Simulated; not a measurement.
**Run report: YP, single-point calculation**

System: YP (Fm-3m, 2 atoms in the cell).
Method: DFT, pw91, plane waves, PAW.

The structure was built on a prototype by a generator. The geometry comes from this level: r2SCAN.

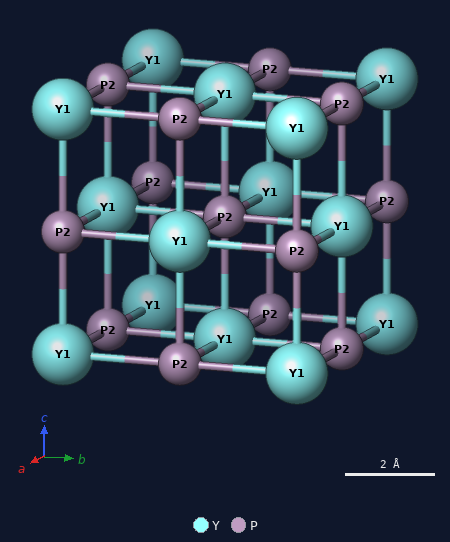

Fig. 1: The input geometry (ball-and-stick view of the cell 4 times as large as that of the calculation, set on its symmetry axes, seen slightly off an axis; atoms are numbered from 1 in the order of the input).

## Input
```yaml
crystal:
  lattice:
    - [0.0, 2.8419402559, 2.8419402559]
    - [2.8419402559, 0.0, 2.8419402559]
    - [2.8419402559, 2.8419402559, 0.0]
  atoms:
    - { symbol: "Y", position: [0.0, 0.0, 0.0] }
    - { symbol: P, position: [0.5, 0.5, 0.5] }
kpoints:
  mp_grid: { grid: [6, 6, 6] }
hamiltonian:
  xc: pw91
scf:
  occupations: { method: fermi_dirac, width: 0.02 }
  n_extra_bands: 4
output:
  forces: true
  stress: true
  eigenvalues: true
```

Hardware: 4 CPU threads, shared host.

Run as:
```bash
dft run input.yaml --threads 4 --pin off --max-ram 3686MiB --backend cpu --events-out ev --progress --plain --runs-dir out
```

## What the program printed
```
Error: YAML parse error: error: line 12 column 7: hamiltonian.xc: unknown variant `pw91`, expected one of `lda`, `lda-pw`, `pw92`, `pbe`, `pbesol`, `rpbe`, `revpbe`, `blyp`, `pbe0`, `revpbe0`, `b3lyp`, `b3lyp5`, `hse06`, `wpbeh`, `hiss`, `lc_wpbe`, `cam_b3lyp`, `hf`, `r2scan`, `r2scanh`, `r2scan0`, `r2scan50`
  --> <input>:12:7
   |
10 |   mp_grid: { grid: [6, 6, 6] }
11 | hamiltonian:
12 |   xc: pw91
   |       ^ hamiltonian.xc: unknown variant `pw91`, expected one of `lda`, `lda-pw`, `pw92`, `pbe`, `pbesol`, `rpbe`, `revpbe`, `blyp`, `pbe0`, `revpbe0`, `b3lyp`, `b3lyp5`, `hse06`, `wpbeh`, `hiss`, `lc_wpbe`, `cam_b3lyp`, `hf`, `r2scan`, `r2scanh`, `r2scan0`, `r2scan50`
13 | scf:
14 |   occupations: { method: fermi_dirac, width: 0.02 }
   |
```

## Outcome

```csv
quantity,value
outcome,refused by the program
space group (tolerance 0.01 Å),Fm-3m (225)
```

Some settings of this run were drawn to be unusual or wrong. The program refused the input: “YAML parse error: error: line 12 column 7: hamiltonian.xc: unknown variant `pw91`, expected one of `lda`, `lda-pw`, `pw92`, `pbe`, `pbesol`, `rpbe`, `revpbe`, `blyp`, `pbe0`, `revpbe0`, `b3lyp`, `b3lyp5`, `hse06`, `wpbeh`, `hiss`, `lc_wpbe`, `cam_b3lyp`, `hf`, `r2scan`, `r2scanh`, `r2scan0`, `r2scan50` --> …”

The run behind this (2 atoms in its input) lasted 0.01 s of wall time on 4 threads (processor not recorded). The program was a development build.
